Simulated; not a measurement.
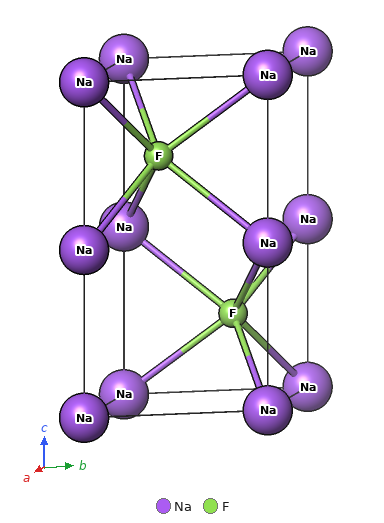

Ball-and-stick representation of a periodic structure, projected slightly off an axis. The parallelepiped is the conventional unit cell. Cell: a = 3.25 Å, b = 3.25 Å, c = 5.70 Å, α = 90.00°, β = 90.00°, γ = 120.00°.

The cell started as a structure type filled with these elements by a generator (whether the compound takes this form wasn't checked). Earlier steps of the study may have refined or changed the cell and positions. A calculation with the program used it as input.

Question: Caption:

Answer: Composition: NaF. The atoms follow space group P6_3/mmc (No. 194); the Bravais lattice is primitive hexagonal. In terms of structure types, this is nickel arsenide (NiAs) type. Cell content 2 Na, 2 F; Z = 2. The coordination shell of Na holds six F in an octahedral arrangement at about 2.4 Å. The coordination shell of F holds six Na in a distorted trigonal prismatic arrangement at about 2.4 Å. The bonds build a three-dimensional framework.

Theory: DFT PBE, scalar-relativistic, plane waves, PAW. Numerical settings: 420 eV cutoff, a 12×12×4 k-point grid, Gaussian smearing of 0.02 eV, no spin polarisation.

Question: Classify it as metallic or gapped, with the value.

Answer: An insulator at this level, with a gap of 5.98 eV, direct.

Question: What net charge does each kind of atom have (Bader)?

Answer: Na +0.88 e; F -0.88 e.

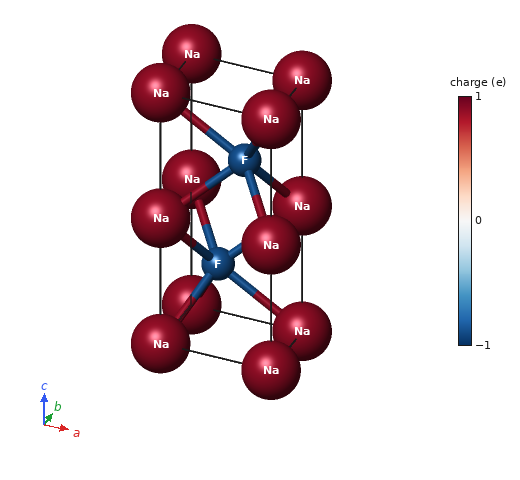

The atoms coloured by those charges. The run's cell of 4 atoms is drawn.

Question: Do the forces and the stress vanish for this geometry?

Answer: Yes. All forces vanish to within 0.01 eV/Å. The pressure is 0.0 GPa, close to zero.

Timing: the PBE single point behind this (4 atoms in its input) took 29 s (wall time) on one thread of Arm Neoverse V1, with a peak memory of 0.35 GiB. The command was `dft run input.yaml --threads 1 --pin off --max-ram 2048MiB --backend cpu --events-out ev --progress --plain --runs-dir out`. The host was shared, and the program was a development build.
